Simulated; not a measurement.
Consider Ge.

```xyz
2
Lattice="3.1115 0.0000 0.0000 0.0000 3.1115 0.0000 0.0000 0.0000 3.8501" Properties=species:S:1:pos:R:3 pbc="T T T"
Ge    0.0000    0.0000    1.9250
Ge    1.5557    1.5557    0.0000
```

Space group I4/mmm; a generated structure, not necessarily the stable one.

Computed with an electronic-structure code, Kohn-Sham DFT of a periodic cell, PBE with D4, built-in PAW.

> What will maps of the valence pseudo-density and electron localisation function show?

Ge–Ge (2.92 Å): ρ at the midpoint is about 0.21 e/Å³; the ELF is about 0.40 at the midpoint.

> Does the calculation give a band gap?

It has no gap at the Fermi level at this level of theory.

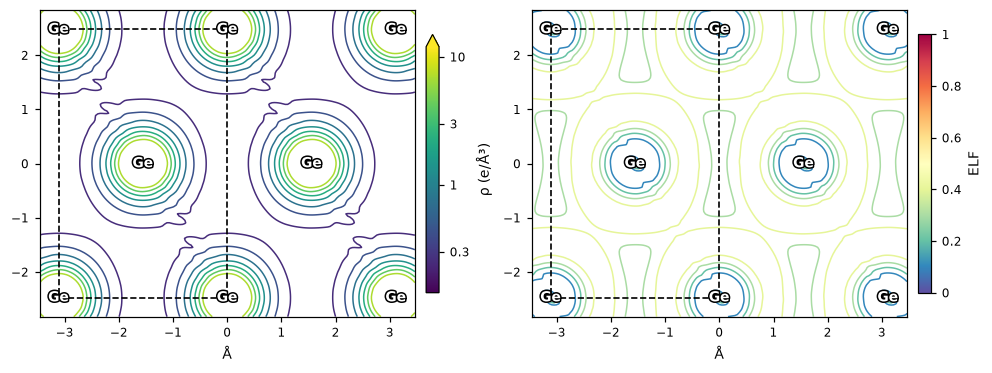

Computed valence pseudo-density and electron localisation function on the (101̄) plane of the conventional cell, in this order. 

Core electrons are frozen (PAW), and the valence fields are smoothed inside the atomic spheres.

The PBE+D4 cell relaxation behind this took 4.9 s of wall time on 2 threads of Intel Xeon 6975P-C (Granite Rapids), with a peak memory of 0.38 GiB. The host was shared, and the program was a development build.
